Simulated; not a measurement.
**ZrO₂: geometry relaxation**

The run: geometry relaxation of ZrO₂ (Fm-3m, 3 atoms in the cell). Method and program: DFT PBE, scalar-relativistic, plane waves, PAW, no spin polarisation.

The structure was made by a generator, so it may or may not be a known phase.

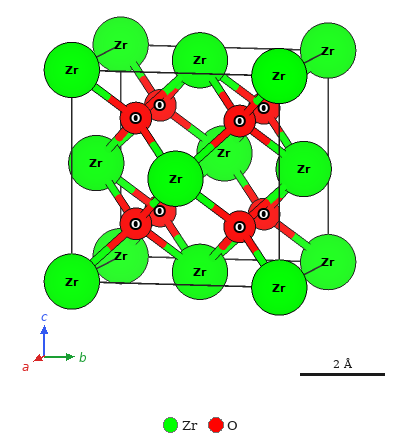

*The starting structure (ball-and-stick view of the cell 4 times as large as that of the calculation, set on its symmetry axes, seen slightly off an axis).*

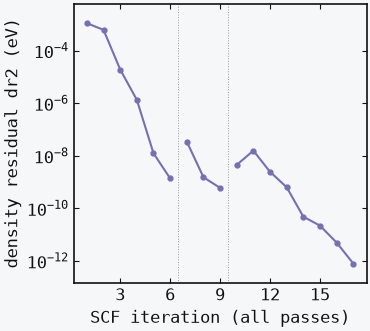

*Convergence of the self-consistent field: density residual dr2 against the SCF iteration. The dotted lines part the SCF passes of the relaxation: geometry steps, rejected trials and re-solves on a re-selected basis.*

The passes take 6, 3 and 8 iterations.

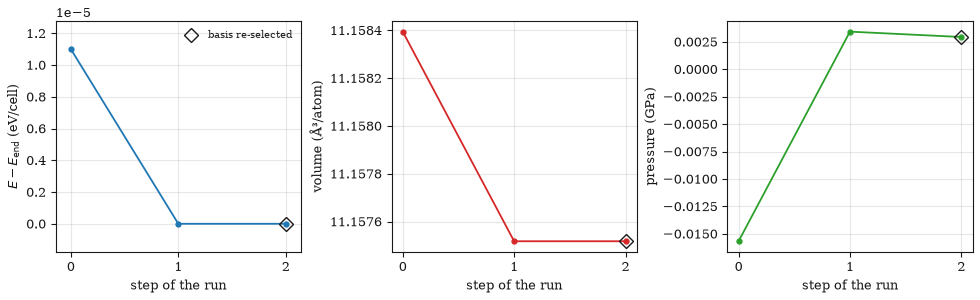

*Progress of the relaxation, step by step (the first geometry is step 0 here and step 1 in the log).*

After 1 geometry step the energy has fallen by next to nothing (0.0 meV per cell of the calculation). All forces vanish by symmetry, so only the cell relaxes. Pressure: −0.02 GPa at the start and 0.00 GPa at the end. The atoms keep their places (all moves are under 0.005 Å). The cell stays as it was. The space group stays Fm-3m (No. 225). A last SCF at the same geometry on a re-selected plane-wave basis shifts the energy by next to nothing (0.0 meV per cell of the calculation).

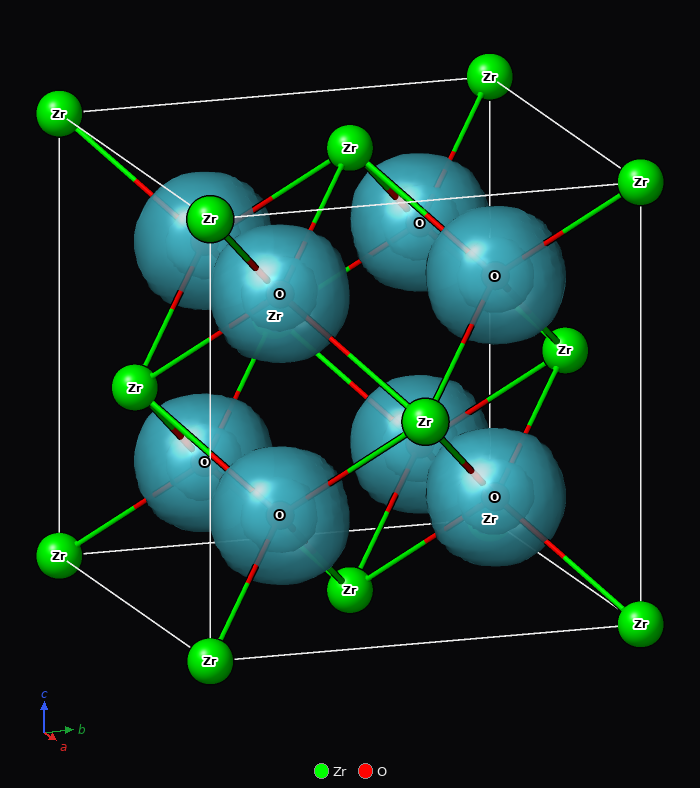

*Isosurface of the electron localisation function at 0.75 (cyan), seen slightly off an axis. Core shells and regions of very low density are left out. Sticks mark near contacts. The outline is the cell set on symmetry axes.*

Along the contacts the grid gives the following. Zr–O (2.22 Å): the ELF peaks at about 0.85 in the valence shell of O, 0.6 Å from its nucleus, and drops to about 0.20 between the two atoms. Core electrons are frozen (PAW), so the fields are smoothed inside the atomic spheres.

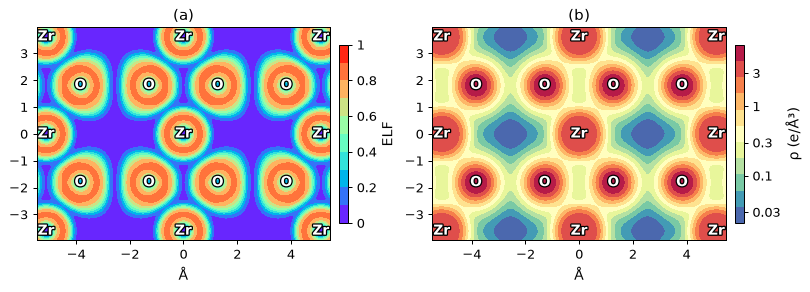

*(a) ELF; (b) valence pseudo-density on the (011) plane of the conventional cell.*

The section cuts through Zr and O sites. Zr–O (2.22 Å): ρ is about 0.51 e/Å³ halfway; the ELF peaks at about 0.85 in the valence shell of O, 0.6 Å from its nucleus, and drops to about 0.20 between the two atoms. Away from the nuclei the density in this plane falls to 0.02 e/Å³ at its lowest. The strong features right at Zr lie inside the PAW spheres (semicore, d or f shells) and say nothing about bonding.

The input and output of the run follow.

### Input
```yaml
crystal:
  lattice:
    - [0.0, 2.5579828433, 2.5579828433]
    - [2.5579828433, 0.0, 2.5579828433]
    - [2.5579828433, 2.5579828433, 0.0]
  atoms:
    - { symbol: Zr, position: [0.0, 0.0, 0.0] }
    - { symbol: O, position: [0.75, 0.75, 0.75] }
    - { symbol: O, position: [0.25, 0.25, 0.25] }
basis:
  ecutwfc: 420
kpoints:
  mp_grid: { grid: [8, 8, 8] }
hamiltonian:
  xc: pbe
scf:
  occupations: { method: fixed }
output:
  forces: true
  stress: true
  eigenvalues: true
  write_density: true
  write_potential: true
  elf: true
  volumetric_format: npy
relax:
  adjacent_minimum: "off"
  f_tol: 0.001
  max_steps: 60
  cell: { stress_tol: 0.01 }
```

Command:
```bash
dft run input.yaml --threads 1 --pin off --max-ram 2560MiB --backend cpu --events-out ev --progress --plain --runs-dir out
```

### Output
```
Engine: dft, aarch64-unknown-linux-gnu
Pseudopotentials: kind: paw
Pseudopotential: Zr, paw, valence charge 12, recommended cutoff 420 eV (normal), Zr.paw
Pseudopotential: O, paw, valence charge 6, recommended cutoff 420 eV (normal), O.paw
Functional definition: PBE
  parameter kappa = 0.804
  parameter beta = 0.06672455060314922
  exchange = pbe_x(kappa = kappa, mu = beta*pi^2/3)
  correlation = pbe_c(beta = beta)
Crystal: 3 atoms, lattice volume = 33.475 Å³
Basis set: ecut = 420 eV, 645 PW (Γ), exchange–correlation on 50×50×50 points (8 copies of the dense FFT grid, shifted against one another)
Bands: 16, of which v1, the nominal top of the filled ones, is band 12 counted from 1 (11 counted from 0)
Symmetry: 48 space group operations
Space group: Fm-3m (ITA 225), of the structure as read, at distance tolerance 3.2e-5 Å
k-points: 29 of 512
Non-local potential: Zr, projectors of the file, l = 0: 3, l = 1: 2, l = 2: 2, l = 3: 2
Non-local potential: O, projectors of the file, l = 0: 2, l = 1: 2, l = 2: 1
PAW form: soft (Blöchl's): semilocal exchange-correlation on the pseudo side does not see the compensation charge
PAW one-centre angular grid: Zr, 590 points (default); XC on 64 Gauss nodes
PAW one-centre angular grid: O, 110 points (default); XC on 64 Gauss nodes
Initial density: superposition of atomic densities (neutral atoms: chi_scale 0, normalization atom), corrected by the library's trained network
Initial wavefunctions: pseudopotential atomic-orbital guess
Functional: x = pbe(κ = 0.804, μ = 0.2195149727645171), c = pbe(β = 0.06672455060314922)
SCF iter   1: F=—  HF=-5323.820870 eV  |F-HF|=—  |Δ(HF+E_count)|=         —  Δρ=2.18e-3  dr2=1.10e-3  ethr=1.77e-3  ⟨swp⟩=4.0  Hψ=2042  notcnv=0  defer=58
preconditioner: auto → none  [insulator: Δε(μ)=3.350 eV  Ē_g=17.155 eV  n_scr=14 (ndim 8)  ℏωp=30.1 eV  f_vac=0.025  ε∞_Penn≈4.1]
SCF iter   2: F=—  HF=-5323.820321 eV  |F-HF|=—  |Δ(HF+E_count)|=   5.49e-4  Δρ=1.51e-3  dr2=6.14e-4  ethr=4.57e-6  ⟨swp⟩=2.0  Hψ=1098  notcnv=0  defer=58
SCF iter   3: F=—  HF=-5323.820195 eV  |F-HF|=—  |Δ(HF+E_count)|=   1.25e-4  Δρ=5.64e-4  dr2=1.90e-5  ethr=2.56e-6  ⟨swp⟩=2.0  Hψ=694  notcnv=0  defer=58
SCF iter   4: F=—  HF=-5323.820347 eV  |F-HF|=—  |Δ(HF+E_count)|=   1.51e-4  Δρ=1.47e-4  dr2=1.33e-6  ethr=7.92e-8  ⟨swp⟩=2.0  Hψ=728  notcnv=0  defer=20
iter 5 did not close the SCF: its close was put off for the readings that it lacked (scf_convergence_deferred on its scf_iter line)
SCF iter   5: F=-5323.820353 eV  HF=-5323.820353 eV  |F-HF|=4.26e-8  |Δ(HF+E_count)|=   6.10e-6  Δρ=1.26e-5  dr2=1.23e-8  ethr=5.54e-9  ⟨swp⟩=2.0  Hψ=812  notcnv=0  defer=27
SCF iter   6: F=-5323.820353 eV  HF=-5323.820353 eV  |F-HF|=8.61e-10  |Δ(HF+E_count)|=   5.01e-8  Δρ=2.35e-6  dr2=1.36e-9  ethr=5.12e-11  ⟨swp⟩=8.1  Hψ=3238  notcnv=0
SCF 1 converged in 6 iterations: F = -5323.820353 eV  dr2 = 1.36e-9
  greatest PAW one-centre occupation: 0.995 electrons in one spin orbital (limit 2), on the Zr atom at site 0 (counted from 0), in its partial waves of l = 0
relax step   1: F+E_penalty+E_count = -5323.82035308 eV  Δ(F+E_penalty+E_count) = +0.000e0 eV  max|allowed force component| = 2.506e-18 eV/Å  Δτ_max = 0.0000 Å  P = -0.016 GPa  Ω = 33.475 Å³  (6 SCF iters, dr2 threshold 1.00e-7 eV, accepted)
Crystal: 3 atoms, lattice volume = 33.473 Å³
Initial density: handed on by an earlier stage of this run
Initial wavefunctions: those handed on with the density
iter 1 solved again at ethr=1.76e-10 eV; its pass at ethr=3.10e-3 eV (dr2=4.21e-8 eV) is discarded
SCF iter   1: F=—  HF=-5323.820254 eV  |F-HF|=—  |Δ(HF+E_count)|=         —  Δρ=1.17e-5  dr2=3.43e-8  ethr=1.76e-10  ⟨swp⟩=2.4  Hψ=2348  notcnv=0
preconditioner: auto → none  [insulator: Δε(μ)=3.317 eV  Ē_g=17.142 eV  n_scr=14 (ndim 8)  ℏωp=30.1 eV  f_vac=0.025  ε∞_Penn≈4.1]
SCF iter   2: F=—  HF=-5323.820364 eV  |F-HF|=—  |Δ(HF+E_count)|=   1.10e-4  Δρ=3.36e-6  dr2=1.51e-9  ethr=1.43e-10  ⟨swp⟩=2.0  Hψ=812  notcnv=0
SCF iter   3: F=-5323.820364 eV  HF=-5323.820364 eV  |F-HF|=1.46e-10  |Δ(HF+E_count)|=  8.85e-10  Δρ=1.75e-6  dr2=5.91e-10  ethr=2.56e-12  ⟨swp⟩=7.3  Hψ=2682  notcnv=0
SCF 2 converged in 3 iterations: F = -5323.820364 eV  dr2 = 5.91e-10
relax step   2: F+E_penalty+E_count = -5323.82036417 eV  Δ(F+E_penalty+E_count) = -1.109e-5 eV  max|allowed force component| = 1.282e-17 eV/Å  Δτ_max = 0.0000 Å  P = +0.003 GPa  Ω = 33.473 Å³  energy of the carried Pulay correction = +1.100e-5 eV  (3 SCF iters, dr2 threshold 6.15e-10 eV, accepted)
Initial wavefunctions: pseudopotential atomic-orbital guess (no wavefunctions were taken with the density)
iter 1 solved again at ethr=1.57e-8 eV; its pass at ethr=3.10e-3 eV (dr2=3.78e-6 eV) is discarded
SCF iter   1: F=—  HF=-5323.820252 eV  |F-HF|=—  |Δ(HF+E_count)|=         —  Δρ=4.32e-6  dr2=4.46e-9  ethr=1.57e-8  ⟨swp⟩=3.1  Hψ=3359  notcnv=0  defer=58
SCF iter   2: F=—  HF=-5323.820364 eV  |F-HF|=—  |Δ(HF+E_count)|=   1.12e-4  Δρ=7.04e-6  dr2=1.55e-8  ethr=1.86e-11  ⟨swp⟩=3.0  Hψ=1154  notcnv=0  defer=55
SCF iter   3: F=—  HF=-5323.820364 eV  |F-HF|=—  |Δ(HF+E_count)|=   2.79e-9  Δρ=3.16e-6  dr2=2.42e-9  ethr=1.86e-11  ⟨swp⟩=2.0  Hψ=650  notcnv=0  defer=55
SCF iter   4: F=—  HF=-5323.820364 eV  |F-HF|=—  |Δ(HF+E_count)|=  2.01e-10  Δρ=1.72e-6  dr2=6.27e-10  ethr=1.01e-11  ⟨swp⟩=1.4  Hψ=475  notcnv=0  defer=55
SCF iter   5: F=—  HF=-5323.820364 eV  |F-HF|=—  |Δ(HF+E_count)|=  1.80e-10  Δρ=4.46e-7  dr2=4.74e-11  ethr=2.61e-12  ⟨swp⟩=2.8  Hψ=756  notcnv=0  defer=55
SCF iter   6: F=—  HF=-5323.820364 eV  |F-HF|=—  |Δ(HF+E_count)|=  4.55e-12  Δρ=3.15e-7  dr2=2.17e-11  ethr=1.00e-12  ⟨swp⟩=1.0  Hψ=464  notcnv=0  defer=55
SCF iter   7: F=—  HF=-5323.820364 eV  |F-HF|=—  |Δ(HF+E_count)|=  3.64e-12  Δρ=1.48e-7  dr2=4.90e-12  ethr=1.00e-12  ⟨swp⟩=1.0  Hψ=464  notcnv=0  defer=55
SCF iter   8: F=-5323.820364 eV  HF=-5323.820364 eV  |F-HF|=9.09e-13  |Δ(HF+E_count)|=  2.73e-12  Δρ=5.82e-8  dr2=7.82e-13  ethr=1.00e-12  ⟨swp⟩=6.6  Hψ=2384  notcnv=0
SCF 3 converged in 8 iterations: F = -5323.820364 eV  dr2 = 7.82e-13
relax step   3: F+E_penalty+E_count = -5323.82036417 eV  Δ(F+E_penalty+E_count) = -2.046e-10 eV  max|allowed force component| = 5.590e-18 eV/Å  Δτ_max = 0.0000 Å  P = +0.003 GPa  Ω = 33.473 Å³  stress off target by 2.93e-3 GPa  SCF on the basis re-selected at this cell (its energy is not comparable with the rows above)  (8 SCF iters)
basis re-selected at this cell: Δ(F+E_penalty+E_count) = -2.046e-10 eV, ΔP = -0.000 GPa vs the last step (what re-selecting the basis moved, of the pressure what is left beyond the Pulay correction that the steps carried, after the strain that the cell walked since its last selection, with what the two solves' SCF thresholds leave and, on support functions, any second-order correction that the steps lacked; it is no measure of the basis error at this ecutwfc). This SCF's stress stands 2.93e-3 GPa from its target on what of the cell is left free (relax.cell.stress_tol is 1.00e-2 GPa) and its largest allowed force component is 5.59e-18 eV/Å (relax.f_tol is 1.00e-3 eV/Å): within both
SCF converged after 8 iterations
Free energy (F): -5323.820364 eV
Harris-Foulkes:  -5323.820364 eV  (|F-HF|=9.09e-13)
Internal energy: -5323.820364 eV  (E = F + TS)
E sigma→0 (E₀):  -5323.820364 eV
Fermi energy:    11.906760 eV
--- Per-component energies (eV) ---
  E_band       = -66.653315
  E_kinetic    = 686.590645
  E_local      = -1151.674783  (includes V_loc(G=0)·N_el)
  E_nonlocal   = 171.103044
  E_hartree    = 379.852259
  E_xc         = -311.768984
  E_vxc        = -382.579564  (∫ρ·V_xc dr)
  E_paw        = -3268.712353  (= ΣΔE_a)
  E_vpaw       = -149.802153  (= ΣTr[D̂ρ^β])
  E_aug_tail   = 0.004986  (compensation charges beyond the density's cutoff)
  E_ewald      = -1829.215178
  E_smearing   = -0.000000  (= −TS)
  E_closure    = 0.000000  (closes the sum)
  Σ components = -5323.820364   (vs F -5323.820364, Δ=0.00e0)
--- Forces (eV/Å), atoms counted from 1 ---
  atom   1  Zr    -0.00000000     0.00000000    -0.00000000
  atom   2  O      0.00000000    -0.00000000     0.00000000
  atom   3  O     -0.00000000     0.00000000    -0.00000000
  max |Σ_I F_I| component: 2.31e-18 eV/Å
--- Stress (GPa, compression-positive) ---
        0.002935      -0.000000      -0.000000
       -0.000000       0.002935      -0.000000
       -0.000000      -0.000000       0.002935
  P = ⅓ Tr σ = 0.0029 GPa (0.029 kbar)
--- Band table (eV; the first three rows and the last of 29) ---
  k-point 0: bands = ["-36.2471", "-14.0640", "-14.0640", "-14.0640", "-6.2184", "-3.7137", "6.7631", "6.7631", "6.7631", "11.3791", "11.3791", "11.3791", "15.2239", "15.2239", "18.3739", "21.0877"]
  k-point 1: bands = ["-36.2408", "-14.1675", "-14.0737", "-14.0737", "-6.0106", "-3.8641", "6.9105", "6.9105", "7.1696", "11.0129", "11.1067", "11.1067", "15.4995", "15.4995", "18.8434", "20.5884"]
  k-point 2: bands = ["-36.2255", "-14.4016", "-14.0971", "-14.0971", "-5.5587", "-4.1391", "7.2734", "7.2734", "8.1325", "10.2834", "10.6250", "10.6250", "15.8958", "15.8958", "18.6217", "20.4555"]
  k-point 28: bands = ["-36.1895", "-14.5007", "-14.5007", "-14.2310", "-4.5214", "-4.5214", "7.2301", "7.3095", "9.5558", "9.5558", "10.5482", "11.7096", "16.2831", "16.4115", "18.0636", "18.0636"]
--- Relaxed structure (2 steps of the walk, 2 accepted, 1 SCFs on fresh bases) ---
  F+E_penalty+E_count = -5323.82036417 eV   max|allowed force component| = 5.590e-18 eV/Å   (the final SCF, on the basis selected at the relaxed cell)
  cell:  # Å, volume = 33.4726 Å³
    - [-1.2738430082238976e-35, 2.557916413887499, 2.557916413887499]
    - [2.557916413887499, -7.961518801399362e-36, 2.557916413887499]
    - [2.557916413887499, 2.557916413887499, 1.7714379333113573e-35]
  atoms:
    - { symbol: Zr, position: [1.30713479350735e-37, 2.0914156696117565e-36, -1.0457078348058783e-36] }
    - { symbol: O, position: [0.75, 0.75, 0.75] }
    - { symbol: O, position: [0.24999999999999997, 0.24999999999999997, 0.24999999999999997] }
```

### Trajectory as extended XYZ (Å, eV, eV/Å), 3 frames, from step=1 to step=3
```
3
Lattice="0.0000 2.5580 2.5580 2.5580 0.0000 2.5580 2.5580 2.5580 0.0000" Properties=species:S:1:pos:R:3:forces:R:3 step=1 energy=-5323.82035 pressure_GPa=-0.02
Zr    0.0000    0.0000    0.0000    0.0000   0.0000   0.0000
O     3.8370    3.8370    3.8370    0.0000   0.0000   0.0000
O     1.2790    1.2790    1.2790    0.0000   0.0000   0.0000
3
Lattice="0.0000 2.5579 2.5579 2.5579 0.0000 2.5579 2.5579 2.5579 0.0000" Properties=species:S:1:pos:R:3:forces:R:3 step=2 energy=-5323.82036 pressure_GPa=0.00
Zr    0.0000    0.0000    0.0000    0.0000   0.0000   0.0000
O     3.8369    3.8369    3.8369    0.0000   0.0000   0.0000
O     1.2790    1.2790    1.2790    0.0000   0.0000   0.0000
3
Lattice="0.0000 2.5579 2.5579 2.5579 0.0000 2.5579 2.5579 2.5579 0.0000" Properties=species:S:1:pos:R:3:forces:R:3 step=3 energy=-5323.82036 pressure_GPa=0.00
Zr    0.0000    0.0000    0.0000    0.0000   0.0000   0.0000
O     3.8369    3.8369    3.8369    0.0000   0.0000   0.0000
O     1.2790    1.2790    1.2790    0.0000   0.0000   0.0000
```

### Key numbers

```csv
quantity,value
outcome,converged
space group (tolerance 0.01 Å),Fm-3m (225)
electrons treated,24
free energy,−5323.8204 eV
Fermi energy,11.907 eV
gap on the k-point mesh,3.32 eV
pressure,0.00 GPa
final volume,33.47 Å³
largest force (length of the vector) at the end,under 0.001 eV/Å
final cell,"a = 3.617 Å, b = 3.617 Å, c = 3.617 Å, α = 60.00°, β = 60.00°, γ = 60.00°"
hardware,"1 thread of Arm Neoverse V1, 24 GiB of memory available, shared host"
wall time,3.4 s
peak memory,0.29 GiB
```
